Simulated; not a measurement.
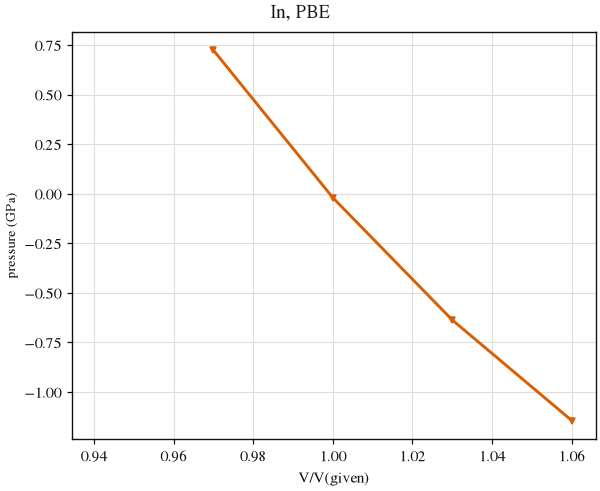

Plotted: pressure against V/V(given) for In, space group Fd-3m (No. 227).

The given structure:
```cif
data_structure
_symmetry_space_group_name_H-M 'P 1'
_symmetry_Int_Tables_number 1
_cell_length_a 4.7585
_cell_length_b 4.7585
_cell_length_c 4.7585
_cell_angle_alpha 60.000
_cell_angle_beta 60.000
_cell_angle_gamma 60.000
_cell_volume 76.19
loop_
_atom_site_label
_atom_site_type_symbol
_atom_site_fract_x
_atom_site_fract_y
_atom_site_fract_z
_atom_site_occupancy
In1 In 0.00000 0.00000 0.00000 1
In2 In 0.25000 0.25000 0.25000 1
```

Calculation: periodic Kohn-Sham DFT of a crystal at fixed atoms, scaled to the stated factor times the given cell; pressure positive in compression. Level: PBE.

method frozen-core PAW; relativity scalar; k mesh 9×9×9; occupations Fermi–Dirac; smearing width 0.05 eV; wave cutoff 420 eV; PAW set soft_2.

V(given) is 38.09 Å³/atom.

The point at V/V(given) 0.941 is left out of the plot. What does the calculation give there?

| V/V(given) | pressure (GPa) |
| --- | --- |
| 0.941 | 1.602 |

Timing: 5 timed runs behind this (inputs of 2 atoms) needed 3.7 to 20 s of wall time each (median 4.1 s), on one thread of Arm Neoverse V1. Launch command: `dft run input.yaml --threads 1 --pin off --max-ram 2048MiB --backend cpu --events-out ev --progress --plain --runs-dir out`. The hosts were shared, and the program was a development build.
